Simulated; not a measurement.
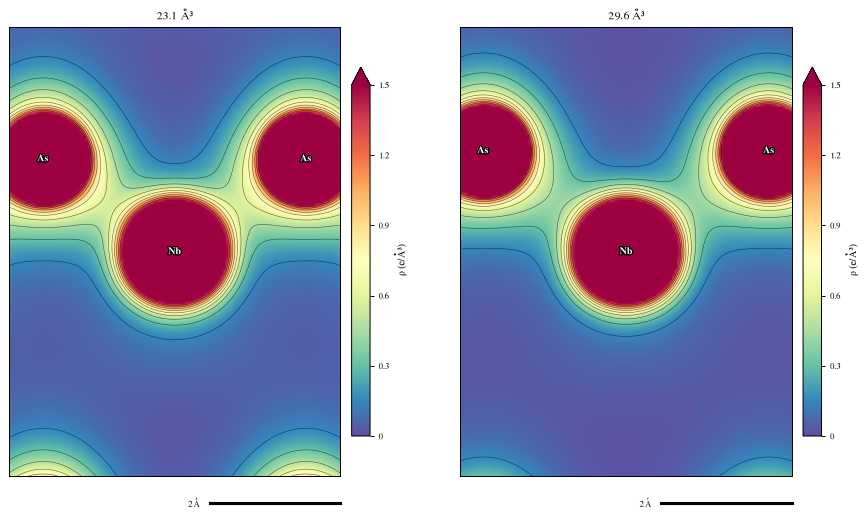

NbAs. The valence electron density of cells scaled evenly to different volumes (given per atom above each panel), on the (11̄0) plane of each (indices in the axes of the cell below), at one length scale and on one colour scale.

Started from the zinc blende prototype, which need not be the ambient phase.

Method: DFT r2SCAN, scalar-relativistic, plane waves, PAW.

The density is the valence pseudo-density of a PAW calculation; it isn't the true density close to the nuclei.

The largest cell:

```
Nb As
1.0
     0.00000    3.09199    3.09199
     3.09199    0.00000    3.09199
     3.09199    3.09199    0.00000
Nb As
1 1
Direct
  0.00000 0.00000 0.00000
  0.25000 0.25000 0.25000
```

| volume (Å³/atom) | Nb–As contact in the plane (Å) | ρ at its midpoint (e/Å³) | pressure (GPa) | 
| --- | --- | --- | --- |
| 23.05 | 2.465 | 0.564 | 5.5 | 
| 25.05 | 2.534 | ? | ? | 
| 29.56 | 2.678 | 0.416 | −13.0 | 

Q: Estimate the missing row, and compare with the calculation.

A: Over the known rows ln ρ falls by 1.43 per Å of Nb–As distance (the line through the two), which gives 0.511 e/Å³ at 2.534 Å; the calculation gives 0.510 e/Å³. For the pressure, a straight line in volume between the neighbouring rows gives −0.2 GPa; the calculation gives −3.1, lower because pressure rises ever faster on compression.

Run times: 3 timed runs behind this (r2SCAN single point; inputs of 2 atoms) needed 13 to 24 s of wall time each, on one thread of Arm Neoverse V2. Launch command: `dft run input.yaml --threads 1 --pin off --max-ram 2560MiB --backend cpu --events-out ev --progress --plain --runs-dir out`. The hosts were shared, so the times are rough. The program was a development build.
